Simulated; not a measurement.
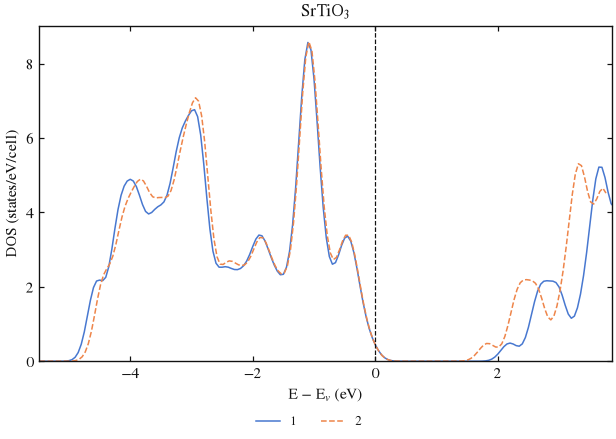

Total densities of states of SrTiO₃, space group P4/mmm (No. 123), 5 atoms in the cell, cubic perovskite type, uniaxial (z) strain +4.0%, by two methods on the same cell. The curves are built from the levels of the k mesh with Gaussians 0.3 eV wide, which also blur the band edges. Each is counted from its own valence-band top.

> Which curve is which? The methods: r2SCAN, PBE.

1 is r2SCAN; 2 is PBE. r2SCAN gives a gap of 2.10 eV and PBE gives a gap of 1.74 eV.

Settings. r2SCAN: DFT, r2SCAN, plane waves, PAW, no spin polarisation, 6×6×6 k mesh, 500 eV cutoff. PBE: DFT, PBE, plane waves, PAW, no spin polarisation, 6×6×6 k mesh, 420 eV cutoff, Fermi-Dirac smearing of 0.02 eV.

Timing: of two timed runs behind this (inputs of 5 atoms), the shorter needed 2 s of wall time and the longer 4.1 s, on 2 threads of AMD EPYC 7R13 (Zen 3). The hosts were shared with other jobs. The program was a development build.
